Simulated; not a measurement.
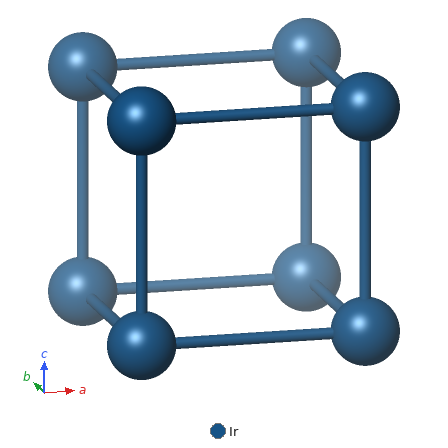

System: Ir, space group Pm-3m (No. 221). The picture shows the conventional cell.

Structure:
```xyz
1
Lattice="2.5718 0.0000 0.0000 0.0000 2.5718 0.0000 0.0000 0.0000 2.5718" Properties=species:S:1:pos:R:3 pbc="T T T"
Ir    0.0000    0.0000    0.0000
```

Input of one of the runs behind the figure:
```
crystal:
  lattice:
    - [2.5370502048, 0.0, 0.0]
    - [0.0, 2.5370502048, 0.0]
    - [0.0, 0.0, 2.5370502048]
  atoms:
    - { symbol: Ir, position: [0.0, 0.0, 0.0], spin: 1.0 }
hamiltonian:
  xc: pbe
  pseudopotentials:
    kind: paw
    paw:
      Ir: "pseudopotentials/Ir.paw"
basis:
  ecutwfc: 420
  fft_grid_basis: typed
kpoints:
  mp_grid: { grid: [14, 14, 14], shift: [0, 0, 0] }
magnetization:
  spin_polarized: true
scf:
  occupations: { method: fermi_dirac, width: 0.05 }
  lower_state_search: "off"
output:
  stress: true
```

Run as:
```bash
dft run input.yaml --threads 2 --pin off --max-ram 6144MiB --backend cpu --events-out ev --progress --plain --runs-dir out
```

Method: plane-wave DFT, scalar-relativistic PAW made under PBE with cores redone for the functional, no dispersion; the given relaxed cell is scaled uniformly, energy at zero smearing counts from the unscaled cell, pressure at the given Fermi-Dirac smearing is positive in compression. Level: PBE, spin-polarised. The state reached is without moments.

wave cutoff 420 eV; smearing width 0.05 eV; k mesh 14×14×14.

V(given) is 17.01 Å³/atom.

Describe the result: the energy change per atom and pressure against V/V(given). The V/V(given) takes the values 0.88, 0.92, 0.96, 1.00, 1.04, 1.08, 1.12.

A third-order Birch–Murnaghan fit gives V0 = 16.97 Å³/atom, B0 = 246 GPa and B′ = 5.0. The energy change per atom is 233 meV at V/V(given) 0.88 and 155 meV at 1.12; the lowest computed point is at V/V(given) 1.00 (0 meV), and no other minimum shows. The pressure falls from 42.33 GPa at V/V(given) 0.88 to −21.21 GPa at 1.12, and changes sign near 1.00.

| V/V(given) | energy change per atom (meV) | pressure (GPa) |
| --- | --- | --- |
| 0.88 | 233 | 42.33 |
| 0.92 | 93 | 24.52 |
| 0.96 | 20 | 10.51 |
| 1.00 | 0 | −0.50 |
| 1.04 | 22 | −9.14 |
| 1.08 | 76 | −15.92 |
| 1.12 | 155 | −21.21 |

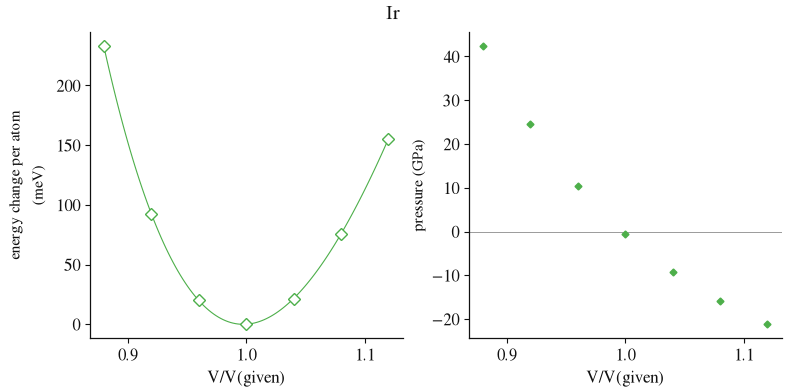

Limits of the calculation: search for a lower magnetic state is off.

Timing: 7 timed runs behind this (PBE equation of state) took 3.3 to 5.1 s of wall time each (median 4.7 s), on 2 threads of Arm Neoverse V1. The hosts were shared, so the times are rough. The program was a development build.
